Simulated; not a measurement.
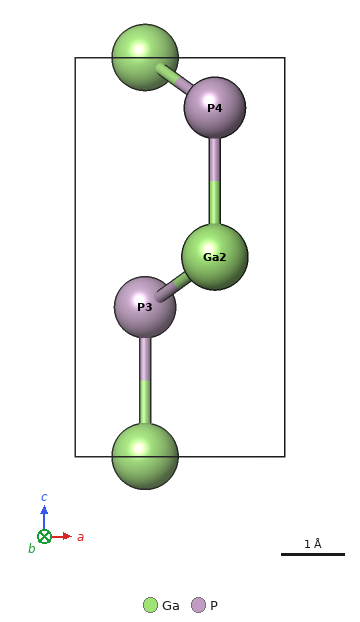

**Figure 1.** The structure as given in the input (ball-and-stick view of the cell of the calculation, along the b axis; atoms are numbered from 1 in the order of the input). Near neighbours in the crystal (not all of them lie inside the picture): Ga has 4 P at 2.36 to 2.37 Å; P has 4 Ga at 2.36 to 2.37 Å.

# Mending a single-point calculation on GaP

System: GaP (4 atoms in the cell).
Method of run 1: DFT, PBEsol, plane waves, PAW, no spin polarisation.

The structure was built on a prototype by a generator. Some settings of this run were made unusual or wrong on purpose. The geometry comes from this level: r2SCAN. Text and figures count atoms from 1; the logs count them from 0 in places.

**Input, run 1**
```yaml
crystal:
  lattice:
    - [3.8421141811, 0.0, 0.0]
    - [-1.9210570906, 3.3273684851, 0.0]
    - [0.0, 0.0, 6.3369870833]
  atoms:
    - { symbol: Ga, position: [0.3333333333, 0.6666666667, 0.0005908128] }
    - { symbol: Ga, position: [0.6666666667, 0.3333333333, 0.5005908128] }
    - { symbol: P, position: [0.3333333333, 0.6666666667, 0.3744091872] }
    - { symbol: P, position: [0.6666666667, 0.3333333333, 0.8744091872] }
kpoints:
  mp_grid: { grid: [2, 4, 6] }
hamiltonian:
  xc: pbesol
scf:
  occupations: { method: fixed }
  n_extra_bands: 5
output:
  forces: true
  stress: true
  eigenvalues: true
```

Launched with:
```bash
dft run input.yaml --threads 4 --pin off --max-ram 3686MiB --backend cpu --events-out ev --progress --plain --runs-dir out
```

Hardware: 4 threads of an x86-64 CPU, shared host.

**Output, shortened to warnings, some set-up lines, iterations and results (run 1)**
```
Warning: crystal.symmetry: narrowed to the stabiliser of the k-point mesh — unitary ops 12 → 4; excluded 8 operations that carry a point of the 2×4×6 mesh (shift [0, 0, 0]) off the mesh (the run samples exactly the mesh kpoints.mp_grid names, as under crystal.symmetry.detect: false, and its converged state has the mesh's symmetry, not the crystal's; ε∞, the Born charges and the force constants of …
Basis set: ecut = 420 eV, 1581 PW (Γ), exchange–correlation on 54×54×90 points (8 copies of the dense FFT grid, shifted against one another)
Symmetry: 4 space group operations
k-points: 20 of 48 (time reversal used)
Initial density: superposition of atomic densities (neutral atoms: chi_scale 0, normalization atom), corrected by the library's trained network
[...]
SCF iter   1: F=—  HF=-8967.236929 eV  |F-HF|=—  |Δ(HF+E_count)|=         —  Δρ=6.11e-3  dr2=2.19e-2  ethr=1.77e-3  ⟨swp⟩=5.2  Hψ=1889  notcnv=0  defer=59
SCF iter   2: F=—  HF=-8967.229902 eV  |F-HF|=—  |Δ(HF+E_count)|=   7.03e-3  Δρ=3.48e-3  dr2=7.09e-3  ethr=6.07e-5  ⟨swp⟩=2.0  Hψ=733  notcnv=0  defer=60
SCF iter   3: F=—  HF=-8967.229072 eV  |F-HF|=—  |Δ(HF+E_count)|=   8.30e-4  Δρ=6.94e-4  dr2=2.56e-4  ethr=1.97e-5  ⟨swp⟩=3.2  Hψ=849  notcnv=0  defer=60
SCF iter   4: F=—  HF=-8967.229053 eV  |F-HF|=—  |Δ(HF+E_count)|=   1.89e-5  Δρ=2.73e-4  dr2=5.38e-5  ethr=7.12e-7  ⟨swp⟩=2.0  Hψ=844  notcnv=0  defer=60
SCF iter   5: F=—  HF=-8967.229004 eV  |F-HF|=—  |Δ(HF+E_count)|=   4.87e-5  Δρ=1.03e-4  dr2=1.02e-5  ethr=1.50e-7  ⟨swp⟩=2.0  Hψ=793  notcnv=0  defer=56
SCF iter   6: F=—  HF=-8967.229007 eV  |F-HF|=—  |Δ(HF+E_count)|=   2.83e-6  Δρ=3.62e-5  dr2=1.22e-6  ethr=2.83e-8  ⟨swp⟩=2.3  Hψ=781  notcnv=0  defer=57
SCF iter   7: F=-8967.229007 eV  HF=-8967.229008 eV  |F-HF|=1.01e-7  |Δ(HF+E_count)|=   3.02e-7  Δρ=1.15e-5  dr2=7.43e-8  ethr=2.78e-10  ⟨swp⟩=10.9  Hψ=3055  notcnv=0
SCF 1 converged in 7 iterations: F = -8967.229007 eV  dr2 = 7.43e-8
SCF converged after 7 iterations
Free energy (F): -8967.229007 eV
Harris-Foulkes:  -8967.229008 eV  (|F-HF|=1.01e-7)
Internal energy: -8967.229007 eV  (E = F + TS)
E sigma→0 (E₀):  -8967.229007 eV
Fermi energy:    7.180605 eV
--- Per-component energies (eV) ---
  E_band       = -119.236828
  E_kinetic    = 374.112386
  E_local      = -4411.788898  (includes V_loc(G=0)·N_el)
  E_nonlocal   = 921.122269
  E_hartree    = 2037.742494
  E_xc         = -259.380563
  E_vxc        = -238.115102  (∫ρ·V_xc dr)
  E_paw        = -5008.646096  (= ΣΔE_a)
  E_vpaw       = -840.070404  (= ΣTr[D̂ρ^β])
  E_aug_tail   = -0.000209  (compensation charges beyond the density's cutoff)
  E_ewald      = -2622.208537
  E_core_change = 1.818148  (= ΣΔE_core)
  E_smearing   = -0.000000  (= −TS)
  E_closure    = -0.000000  (closes the sum)
  Σ components = -8967.229007   (vs F -8967.229007, Δ=0.00e0)
--- Forces (eV/Å), atoms counted from 1 ---
  atom   1  Ga    -0.00000000     0.07955518     0.07293506
  atom   2  Ga     0.00000000    -0.07955518     0.07293506
  atom   3  P     -0.00000000     0.05150724    -0.07292813
  atom   4  P      0.00000000    -0.05150724    -0.07292813
  max |Σ_I F_I| component: 1.39e-5 eV/Å
--- Stress (GPa, compression-positive) ---
        5.228308       0.000000      -0.000000
        0.000000      -0.991590       0.000000
        0.000000       0.000000      -1.850206
  P = ⅓ Tr σ = 0.7955 GPa (7.955 kbar)
```

Diagnose this run and give a change of the input that cures it.

Some settings of this run were drawn to be unusual or wrong. It converged; results that depend on the unusual settings are not reference values. The program warns: the k-point mesh lowers the symmetry that the run can use.

A run of the same system that converges differs from this input as follows (lines with − go, lines with + come):
```diff
-  mp_grid: { grid: [2, 4, 6] }
+  mp_grid: { grid: [6, 6, 4] }
```

**Output, shortened to warnings, some set-up lines, iterations and results (run 2)**
```
Basis set: ecut = 420 eV, 1581 PW (Γ), exchange–correlation on 54×54×90 points (8 copies of the dense FFT grid, shifted against one another)
Symmetry: 12 space group operations
k-points: 21 of 144 (time reversal used)
Initial density: superposition of atomic densities (neutral atoms: chi_scale 0, normalization atom), corrected by the library's trained network
[...]
SCF iter   1: F=—  HF=-8968.072820 eV  |F-HF|=—  |Δ(HF+E_count)|=         —  Δρ=4.26e-3  dr2=2.35e-2  ethr=1.77e-3  ⟨swp⟩=5.3  Hψ=2010  notcnv=0  defer=60
SCF iter   2: F=—  HF=-8968.063107 eV  |F-HF|=—  |Δ(HF+E_count)|=   9.71e-3  Δρ=2.01e-3  dr2=4.45e-3  ethr=6.53e-5  ⟨swp⟩=2.2  Hψ=785  notcnv=0  defer=61
SCF iter   3: F=—  HF=-8968.062236 eV  |F-HF|=—  |Δ(HF+E_count)|=   8.70e-4  Δρ=7.03e-4  dr2=3.22e-4  ethr=1.23e-5  ⟨swp⟩=3.0  Hψ=927  notcnv=0  defer=61
SCF iter   4: F=—  HF=-8968.062064 eV  |F-HF|=—  |Δ(HF+E_count)|=   1.72e-4  Δρ=2.76e-4  dr2=1.02e-4  ethr=8.94e-7  ⟨swp⟩=2.0  Hψ=884  notcnv=0  defer=58
SCF iter   5: F=—  HF=-8968.062095 eV  |F-HF|=—  |Δ(HF+E_count)|=   3.04e-5  Δρ=9.33e-5  dr2=1.15e-5  ethr=2.82e-7  ⟨swp⟩=2.3  Hψ=595  notcnv=0  defer=53
SCF iter   6: F=—  HF=-8968.062104 eV  |F-HF|=—  |Δ(HF+E_count)|=   8.91e-6  Δρ=1.83e-5  dr2=3.24e-7  ethr=3.19e-8  ⟨swp⟩=2.0  Hψ=845  notcnv=0  defer=53
SCF iter   7: F=-8968.062104 eV  HF=-8968.062104 eV  |F-HF|=1.17e-8  |Δ(HF+E_count)|=   6.23e-7  Δρ=2.87e-6  dr2=7.76e-9  ethr=2.78e-10  ⟨swp⟩=12.1  Hψ=2708  notcnv=0
SCF 1 converged in 7 iterations: F = -8968.062104 eV  dr2 = 7.76e-9
SCF converged after 7 iterations
Free energy (F): -8968.062104 eV
Harris-Foulkes:  -8968.062104 eV  (|F-HF|=1.17e-8)
Internal energy: -8968.062104 eV  (E = F + TS)
E sigma→0 (E₀):  -8968.062104 eV
Fermi energy:    7.092531 eV
--- Per-component energies (eV) ---
  E_band       = -120.916015
  E_kinetic    = 372.230858
  E_local      = -4409.466020  (includes V_loc(G=0)·N_el)
  E_nonlocal   = 920.309898
  E_hartree    = 2036.074992
  E_xc         = -259.261444
  E_vxc        = -237.925571  (∫ρ·V_xc dr)
  E_paw        = -5007.559790  (= ΣΔE_a)
  E_vpaw       = -838.216990  (= ΣTr[D̂ρ^β])
  E_aug_tail   = -0.000209  (compensation charges beyond the density's cutoff)
  E_ewald      = -2622.208537
  E_core_change = 1.818148  (= ΣΔE_core)
  E_smearing   = -0.000000  (= −TS)
  E_closure    = -0.000000  (closes the sum)
  Σ components = -8968.062104   (vs F -8968.062104, Δ=0.00e0)
--- Forces (eV/Å), atoms counted from 1 ---
  atom   1  Ga     0.00000000    -0.00000000    -0.00121542
  atom   2  Ga    -0.00000000     0.00000000    -0.00121542
  atom   3  P      0.00000000    -0.00000000     0.00121689
  atom   4  P     -0.00000000     0.00000000     0.00121689
  max |Σ_I F_I| component: 2.95e-6 eV/Å
--- Stress (GPa, compression-positive) ---
       -0.538805      -0.000000       0.000000
       -0.000000      -0.538805       0.000000
        0.000000       0.000000      -0.792021
  P = ⅓ Tr σ = -0.6232 GPa (-6.232 kbar)
```

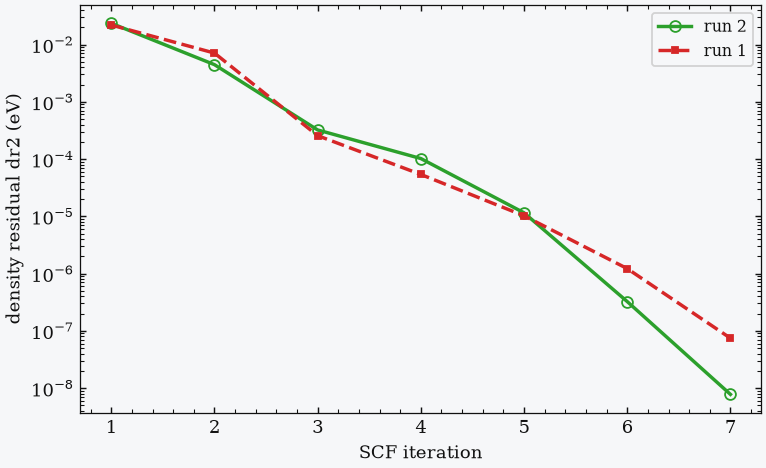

**Figure 2.** Convergence of the two runs: density residual dr2 against the SCF iteration. Run 2 takes 7 iterations in all, and run 1 takes 7.

**The two runs side by side**

```csv
quantity,run 1,run 2
outcome,converged,converged
free energy per atom (eV),−2241.8073,−2242.0155
gap on the mesh (eV),1.20,1.27
pressure (GPa),0.80,−0.62
largest force (eV/Å),0.108,0.001
SCF iterations,7,7
irreducible k-points,20,21
plane waves at Γ,1581,1581
wall time (shared host),1.4 s,1.4 s
```

The free energy of run 2 is 208.3 meV per atom lower, which measures how much it depends on this numerical setting. The gap on the mesh goes from 1.20 to 1.27 eV. The pressure goes from 0.80 to −0.62 GPa. The largest force goes from 0.108 to 0.001 eV/Å. The number of SCF iterations is the same. The irreducible k-points go from 20 to 21.
